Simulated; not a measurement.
System: SbPd.

```yaml
crystal:
  lattice:
    - [1.93980, 3.35983, 0.00000]
    - [-3.87960, 0.00000, 0.00000]
    - [0.00000, 0.00000, 9.85205]
  atoms:
    - { symbol: Pd, position: [0.00000, 0.00000, 0.00000] }
    - { symbol: Sb, position: [0.33333, 0.66667, 0.16667] }
    - { symbol: Pd, position: [0.66667, 0.33333, 0.33333] }
    - { symbol: Sb, position: [0.00000, 0.00000, 0.50000] }
    - { symbol: Pd, position: [0.33333, 0.66667, 0.66667] }
    - { symbol: Sb, position: [0.66667, 0.33333, 0.83333] }
```

Space group R-3m; a generated structure, not necessarily the stable one; computed without spin polarisation.

All numbers below come from an electronic-structure code, DFT PBE, scalar-relativistic, plane waves, PAW.

What can the converged valence pseudo-density and electron localisation function tell about the bonding?

Sb–Pd (2.78 Å): the density is about 0.33 e/Å³ at the midpoint; the ELF is about 0.40 at the midpoint (no localised pair shows between them).

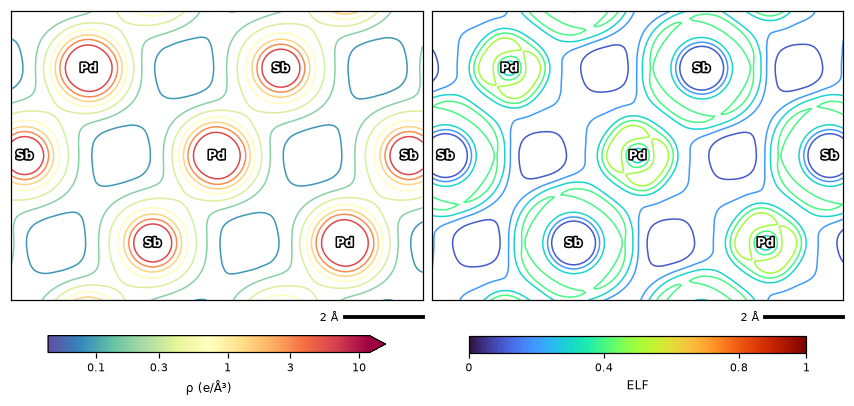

Computed valence pseudo-density and electron localisation function on the (110) plane of the conventional cell, in this order. 

The PBE cell relaxation behind this (6 atoms in its input) needed 4.1 min (wall time) on one thread of Arm Neoverse V1, with a peak memory of 0.63 GiB. Command: `dft run input.yaml --threads 1 --pin off --max-ram 2560MiB --backend cpu --events-out ev --progress --plain --runs-dir out`. The host was shared, so the time is rough. The program was a development build.
